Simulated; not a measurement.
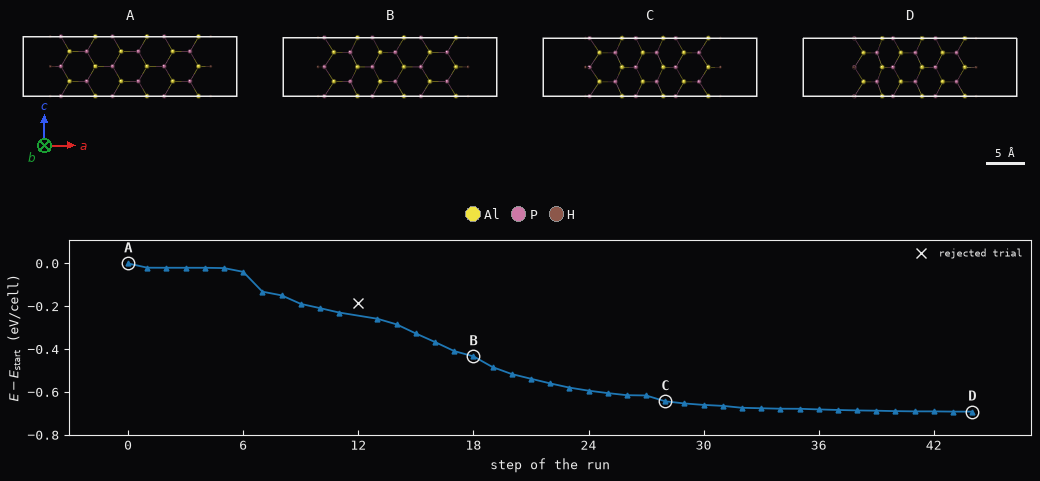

Frames of a relaxation of a wire of composition Al3P3H, marked on the history of the run. The picture is a ball-and-stick view of the 2 repeat of the cell, with the vacuum cut short, seen along the b axis.

Case: zigzag ribbon, 6 formula units a period, edges capped with H.

Computed with an electronic-structure code, DFT PBE, scalar-relativistic, plane waves, PAW.

Input file:
```yaml
crystal:
  lattice:
    - [30.2, 0.0, 0.0]
    - [0.0, 9.3, 0.0]
    - [0.0, 0.0, 3.9395177519]
  atoms:
    - { symbol: Al, position: [0.2334210044, 0.4998658815, 0.5] }
    - { symbol: Al, position: [0.3463919465, 0.4998658815, 1.0] }
    - { symbol: Al, position: [0.4593628886, 0.4998658815, 0.5] }
    - { symbol: Al, position: [0.5723338308, 0.4998658815, 1.0] }
    - { symbol: Al, position: [0.6853047729, 0.4998658815, 0.5] }
    - { symbol: Al, position: [0.798275715, 0.4998658815, 1.0] }
    - { symbol: P, position: [0.1957640237, 0.5001341185, 1.0] }
    - { symbol: P, position: [0.3087349658, 0.5001341185, 0.5] }
    - { symbol: P, position: [0.4217059079, 0.5001341185, 1.0] }
    - { symbol: P, position: [0.53467685, 0.5001341185, 0.5] }
    - { symbol: P, position: [0.6476477922, 0.5001341185, 1.0] }
    - { symbol: P, position: [0.7606187343, 0.5001341185, 0.5] }
    - { symbol: H, position: [0.8512558156, 0.5000545746, 1.0] }
    - { symbol: H, position: [0.1487441844, 0.4999666534, 1.0] }
basis:
  ecutwfc: 420
kpoints:
  mp_grid: { grid: [1, 1, 14] }
hamiltonian:
  xc: pbe
scf:
  occupations: { method: gaussian, width: 0.05 }
output:
  forces: true
  stress: true
  eigenvalues: true
  populations: true
  write_density: true
  write_potential: true
  elf: true
  volumetric_format: npy
relax:
  adjacent_minimum: "off"
  f_tol: 0.02
  max_steps: 45
  cell: { fix: [a, b, alpha, beta, gamma], stress_tol: 0.03 }
```

Command:
```bash
dft run input.yaml --threads 4 --pin off --max-ram 11264MiB --backend cpu --events-out ev --progress --plain --runs-dir out
```

Question: What happens along the run?

Answer: The relaxation stopped without meeting its thresholds, so the last structure isn't shown to be converged. It used up its limit of 45 steps. The atom that moves furthest relative to the centre of the atoms is H14 (3.44 Å). By element the largest moves are H 3.44 Å, P 2.33 Å, Al 1.90 Å. Along the periodic axis the drawn cell goes c 7.879 → 7.652 Å (−2.9 %). Some distances before and after: Al2–P8 2.274 → 2.338 Å, Al3–P9 2.274 → 2.329 Å, Al4–P10 2.274 → 2.323 Å, Al1–P7 2.274 → 2.314 Å. Among the angles between lasting bonds that change: Al1–P8–Al2 120.0° → 85.1°, Al2–P9–Al3 120.0° → 90.1°, Al4–P11–Al5 120.0° → 93.8°. Over 43 accepted moves (44 points after the start) the energy falls by 0.691 eV per cell of the calculation. The largest force component goes from 0.51 to 0.034 eV/Å. The line search rejected the trial step at point 12 of the run, counted from 0. The run took 13 min on 4 threads of AMD EPYC 7R43 64-Core Processor (Zen 3), with other jobs on the host, peak memory 1.6 GiB. From step 0 to 18: H14 moves most (1.32 Å), energy −0.433 eV per cell of the calculation. From step 18 to 28: P11 moves most (1.47 Å), energy −0.210 eV per cell of the calculation. From step 28 to 44: H14 moves most (1.21 Å), energy −48.2 meV per cell of the calculation.
